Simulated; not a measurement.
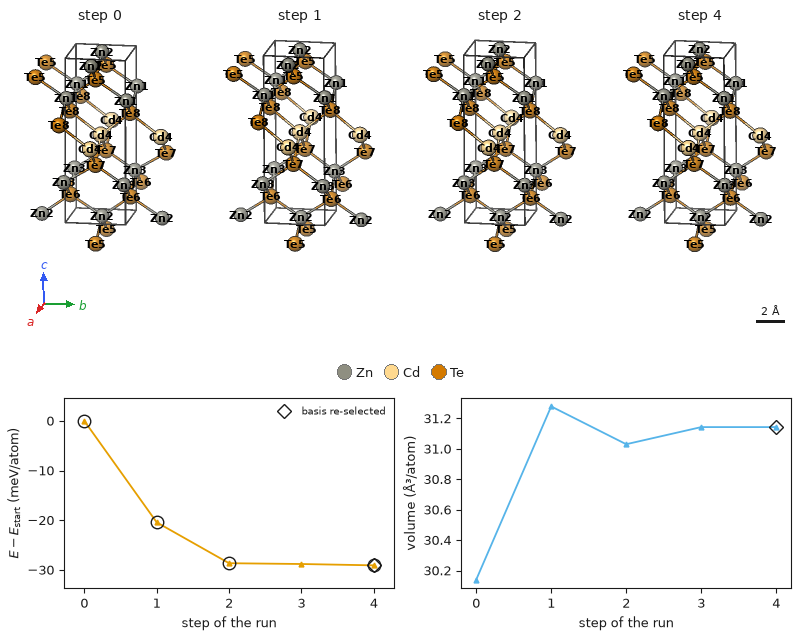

Frames of a relaxation of crystalline Zn3CdTe4 (a generated structure, set up in P1) (coarse preliminary run), marked on the history of the run. The picture is a ball-and-stick view of the cell of the calculation, reduced to other axes, seen slightly off an axis. Lengths and directions refer to the drawn axes.

Theory: DFT PBE, scalar-relativistic, plane waves, PAW. Settings: plane-wave cutoff 420 eV; k-point mesh 4 × 4 × 1; occupations gaussian; smearing width 0.1 eV; no spin polarisation; cell and atoms relaxed; force threshold 0.025 eV/Å; at most 60 steps.

> Describe the path.

The energy falls by 29.1 meV per atom in 3 accepted moves (4 points after the start). The largest force component goes from 0.76 to 0.002 eV/Å. The pressure goes from 1.81 to −0.01 GPa. At 1 point the geometry stayed and the basis and grid were re-selected for the new cell (energy shift of 0.3 meV per atom at most each time). The largest move relative to the cell is that of Zn3, 0.13 Å roughly along [−2 3 −1]. By element the largest moves are Zn 0.13 Å, Te 0.09 Å, Cd 0.07 Å. The volume changes by +3.3 %, with a 4.392 → 4.456 Å (+1.5 %), b 4.457 → 4.459 Å (0.0 %), c 12.319 → 12.539 Å (+1.8 %), α 89.4° → 90.0°, β 89.7° → 90.0°, γ 88.9° → 90.0°. Near-neighbour distances that change, for instance: Zn3–Te7 2.517 → 2.685 Å, Zn3–Te6 2.553 → 2.690 Å, Zn1–Te8 2.569 → 2.685 Å, Zn2–Te6 2.591 → 2.690 Å. Bond angles that change, for instance: Zn1–Te8–Cd4 116.2° → 110.2°, Zn1–Te8–Cd4 105.4° → 110.2°, Te5–Zn2–Te6 112.4° → 108.3°. The space group (tolerance 0.01 Å) goes from P1 (No. 1) to P-4m2 (No. 115). From step 0 to 1: Te6 moves most (0.20 Å), volume +3.8 %, energy −20.4 meV per atom. From step 1 to 2: Zn3 moves most (0.13 Å), volume −0.8 %, energy −8.2 meV per atom. From step 2 to 4: volume +0.4 %, energy −0.4 meV per atom.

```csv
step,"E − E(0), meV/atom","largest force component, eV/Å","pressure, GPa","volume, Å³/atom",note
0,0.00,0.7604,1.81,30.139,
1,-20.42,0.3775,-0.17,31.279,
2,-28.65,0.0154,0.14,31.031,
3,-28.81,0.0020,-0.01,31.143,
4,-29.08,0.0020,-0.01,31.143,"same geometry, new basis"
```

Cost: the PBE cell relaxation behind this (8 atoms in its input) took 19 s of wall time on 4 threads of Arm Neoverse V2, with a peak memory of 0.76 GiB. Launch command: `dft run input.yaml --threads 4 --pin off --max-ram 8192MiB --backend cpu --events-out ev --progress --plain --runs-dir out`. The host was shared, and the program was a development build.
